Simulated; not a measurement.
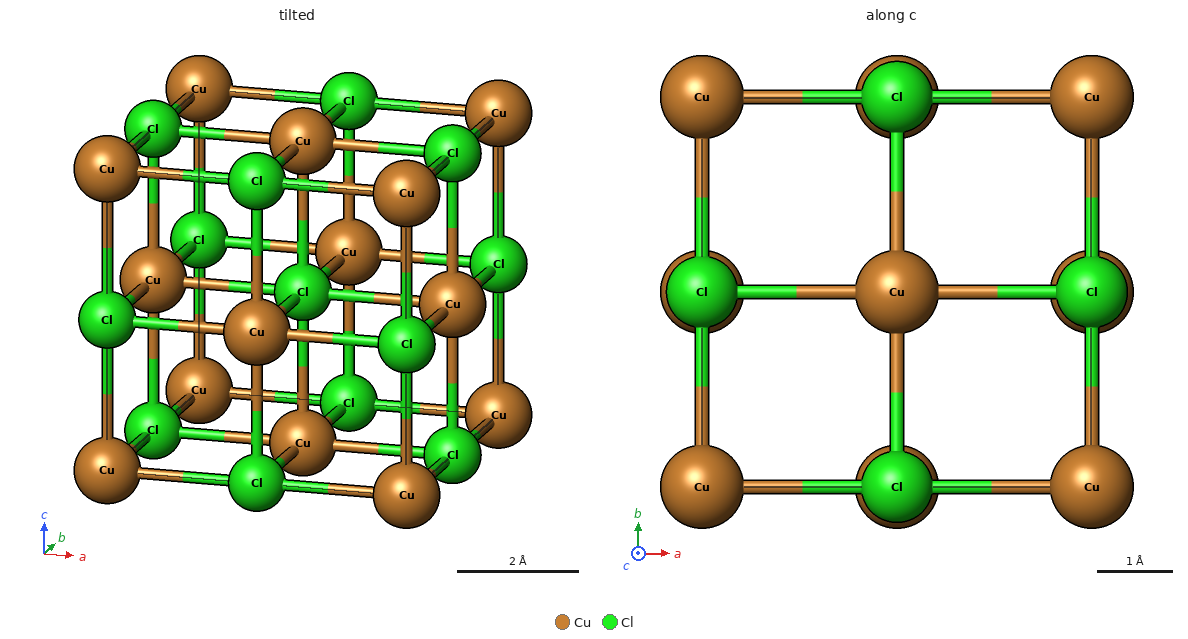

View slightly off an axis and along the c axis, drawn as a ball-and-stick model. The edges of the conventional unit cell are marked.

CuCl, rock salt (NaCl type), space group Fm-3m (No. 225), a = 5.197 Å, b = 5.197 Å, c = 5.197 Å, α = 90.00°, β = 90.00°, γ = 90.00°. The starting point was a structure type filled with these elements by a generator (whether the compound takes this form wasn't checked). The cell was then strained or its atoms displaced on purpose. An electronic-structure calculation with the program was run on it.

This one geometry was computed with an electronic-structure code (DFT, plane waves, PAW) at three levels of theory: r2SCAN, HSE06 and PBE. It was relaxed with r2SCAN and then strained.

### Which level gives the highest pressure at this volume, and what does that say about its equilibrium volume?

Highest: HSE06 (-1.4 GPa) and PBE (-1.8 GPa), which points to the largest equilibrium volume. Lowest, with the smallest volume: r2SCAN (-3.8 GPa). Levels within 0.5 GPa of each other can't be told apart.

### How does the band gap change with the level of theory?

PBE: a gap of 0.17 eV, indirect; r2SCAN: a gap of 0.69 eV, indirect; HSE06: a gap of 2.15 eV, indirect.

### Collect the results in a table.

| level | cutoff (eV) | k-mesh of the run's cell | gap (eV) | pressure (GPa) |
| --- | --- | --- | --- | --- |
| r2SCAN | 500 | 8×8×8 | 0.69 | -3.8 |
| HSE06 | 420 | 6×6×6 | 2.15 | -1.4 |
| PBE | 420 | 8×8×8 | 0.17 | -1.8 |

Gaps are taken on the k-mesh, the band path or extra points of each run.

Wall times with 2 atoms in the input: PBE single point, 0.51 s; r2SCAN single point, 1.1 s; HSE06 single point, 18 s. They ran on 4 threads (processor not recorded). Launch command: `dft run input.yaml --threads 4 --pin off --max-ram 3686MiB --backend cpu --events-out ev --progress --plain --runs-dir out`. The times give a sense of scale, and aren't a controlled comparison. The program was a development build.
